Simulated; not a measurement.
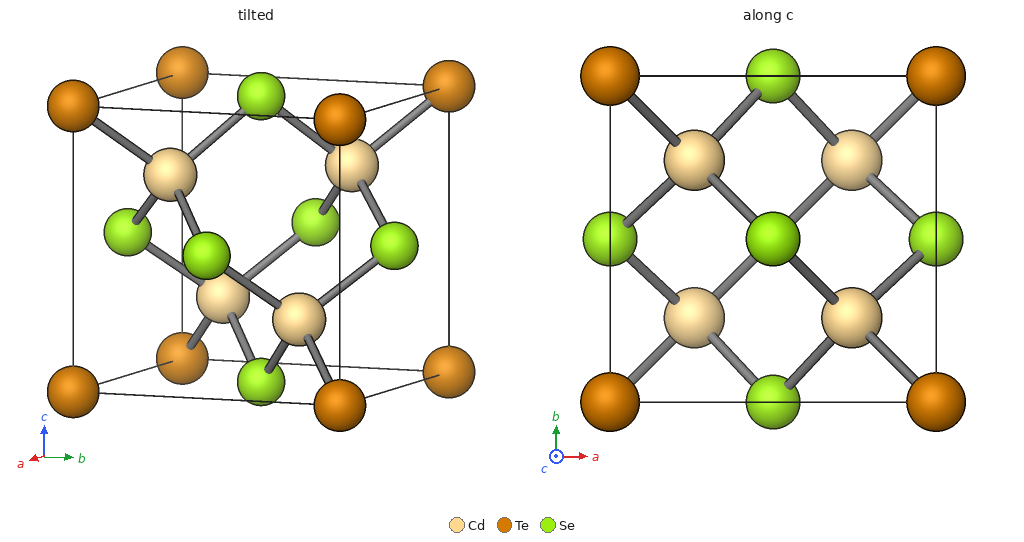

Structure drawing (ball-and-stick), viewed slightly off an axis and along the c axis. The lines enclose the conventional unit cell; boundary atoms appear with their images.

Cd$_{4}$TeSe$_{3}$, space group P-43m (No. 215), a = 6.302 Å, b = 6.302 Å, c = 6.302 Å, α = 90.00°, β = 90.00°, γ = 90.00°. The initial geometry was a structure type filled with these elements by a generator (whether the compound takes this form wasn't checked). Earlier steps of the study, as a rule a relaxation of our own, may have changed the cell and positions, so they can lie some per cent off the listed ones. The program was used for an electronic-structure calculation on it.

This one geometry was computed with an electronic-structure code (DFT, plane waves, PAW) at three levels of theory: PBE, PBEsol and PBE with spin-orbit coupling.

### Which level gives the highest pressure at this volume, and what does that say about its equilibrium volume?

Highest: PBE (0.0 GPa) and PBE with spin-orbit coupling (0.0 GPa), which points to the largest equilibrium volume. Lowest, with the smallest volume: PBEsol (-2.4 GPa). Levels within 0.5 GPa of each other can't be told apart.

### How does the band gap change with the level of theory?

PBE with spin-orbit coupling: a gap of 0.26 eV, direct; PBEsol: a gap of 0.31 eV, direct; PBE: a gap of 0.43 eV, direct.

### Collect the results in a table.

| level | cutoff (eV) | k-mesh of the run's cell | gap (eV) | pressure (GPa) |
| --- | --- | --- | --- | --- |
| PBE | 420 | 6×6×6 | 0.43 | 0.0 |
| PBEsol | 420 | 6×6×6 | 0.31 | -2.4 |
| PBE with spin-orbit coupling | 420 | 6×6×6 | 0.26 | 0.0 |

Gaps are taken on the k-mesh or band path of each run.

Wall times with 8 atoms in the input: PBE single point, 38 s; PBEsol single point, 46 s; PBE single point with spin-orbit coupling, 1.9 min. They ran on 4 threads of Intel Xeon 6975P-C (Granite Rapids). Launch command: `dft run input.yaml --threads 4 --pin off --max-ram 8192MiB --backend cpu --events-out ev --progress --plain --runs-dir out`. This isn't a like-for-like benchmark. The hosts were shared with other jobs. The program was a development build.
